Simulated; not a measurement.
# Run report: RbCl, single-point calculation

System: RbCl (Pm-3m, 2 atoms in the cell).
Method: DFT, PBE, plane waves, PAW.

The structure was built on a prototype by a generator. The geometry comes from this level: r2SCAN.

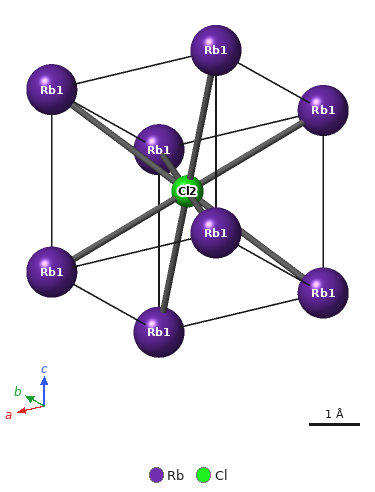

Fig. 1: The input geometry (ball-and-stick view of the cell of the calculation, seen at an oblique angle; atoms are numbered from 1 in the order of the input). An atom can appear more than once, as a periodic image.

Input file
```yaml
crystal:
  lattice:
    - [3.9324528431, 0.0, 0.0]
    - [0.0, 3.9324528431, 0.0]
    - [0.0, 0.0, 3.9324528431]
  atoms:
    - { symbol: Rb, position: [0.0, 0.0, 0.0] }
    - { symbol: Cl, position: [0.5, 0.5, 0.5] }
kpoints:
  mp_grid: { grid: [4, 4, 4] }
hamiltonian:
  xc: pbe
scf:
  occupations: { method: fixed }
output:
  optics:
    e_range: [12, 0]
    de: 0.2
    sigma: 0.15
    scissors: 0.3
    scheme: gaussian
    bands: { spectra_wanted_up_to: 20 }
```

Launch command:
```bash
dft run input.yaml --threads 4 --pin off --max-ram 3686MiB --backend cpu --events-out ev --progress --plain --runs-dir out
```

Output
```
Error: invalid value for `output.optics.e_range`: [12, 0] eV must be finite with min < max
```

Outcome

```tsv
quantity	value
outcome	refused by the program
space group (tolerance 0.01 Å)	Pm-3m (221)
hardware	4 threads of Arm Neoverse V2, 24 GiB of memory available, shared host
```

Some settings of this run were drawn to be unusual or wrong. The program refused the input: “invalid value for `output.optics.e_range`: [12, 0] eV must be finite with min < max”

Run time: the run behind this (2 atoms in its input) lasted 0.04 s of wall time on 4 threads of Arm Neoverse V2. The machine was shared, so the time is rough. The program was a development build.
